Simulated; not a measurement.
System ZnGeO3 (space group Pna2_1, No. 33); source of the atomic positions: the end point of a relaxation with DFT, PBEsol, plane waves, PAW; the starting structure was generated, so it need not be a known form of this composition.

```yaml
crystal:
  lattice:
    - [5.07735, 0.00000, 0.00000]
    - [0.00000, 5.00968, 0.00000]
    - [0.00000, 0.00000, 7.33644]
  atoms:
    - { symbol: Zn, position: [0.53860, 0.49579, 0.99154] }
    - { symbol: Ge, position: [0.00522, 0.50018, 0.24667] }
    - { symbol: O, position: [0.93835, 0.61555, 0.99980] }
    - { symbol: O, position: [0.82377, 0.17764, 0.19126] }
    - { symbol: O, position: [0.70333, 0.68997, 0.31517] }
    - { symbol: Zn, position: [0.46140, 0.50421, 0.49154] }
    - { symbol: Ge, position: [0.99478, 0.49982, 0.74667] }
    - { symbol: O, position: [0.06165, 0.38445, 0.49980] }
    - { symbol: O, position: [0.79667, 0.18997, 0.81517] }
    - { symbol: O, position: [0.67623, 0.67764, 0.69126] }
    - { symbol: Zn, position: [0.03860, 0.00421, 0.99154] }
    - { symbol: Ge, position: [0.50522, 0.99982, 0.24667] }
    - { symbol: O, position: [0.43835, 0.88445, 0.99980] }
    - { symbol: O, position: [0.20333, 0.81003, 0.31517] }
    - { symbol: O, position: [0.32377, 0.32236, 0.19126] }
    - { symbol: Zn, position: [0.96140, 0.99579, 0.49154] }
    - { symbol: Ge, position: [0.49478, 0.00018, 0.74667] }
    - { symbol: O, position: [0.56165, 0.11555, 0.49980] }
    - { symbol: O, position: [0.17623, 0.82236, 0.69126] }
    - { symbol: O, position: [0.29667, 0.31003, 0.81517] }
```

Describe how the polyhedra about Ge are linked (bonds: Ge–O below 2.2 Å).

Ge: GeO6 octahedron, sharing corners with six neighbours.

They form a three-dimensional framework of corner-sharing octahedra.

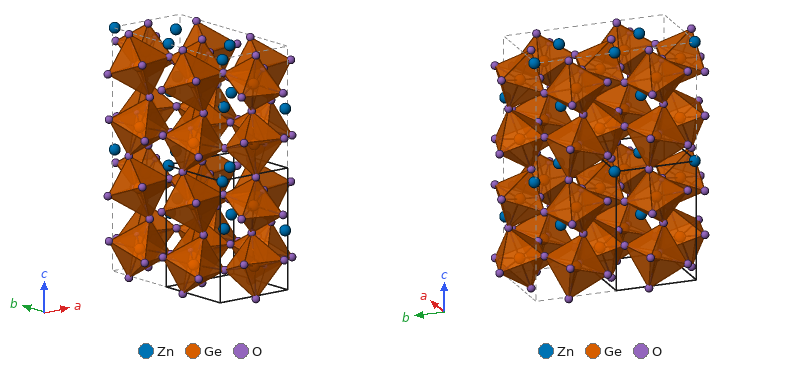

Polyhedra are drawn about Ge (bonds: Ge–O below 2.2 Å); other atoms are plain spheres. Two views of the same piece.

Timing: the PBEsol relaxation behind this (20 atoms in its input) needed 59 s of wall time on one NVIDIA H100 GPU, with 2 threads of AMD EPYC 7R13 (Zen 3). The host was shared, and the program was a development build.
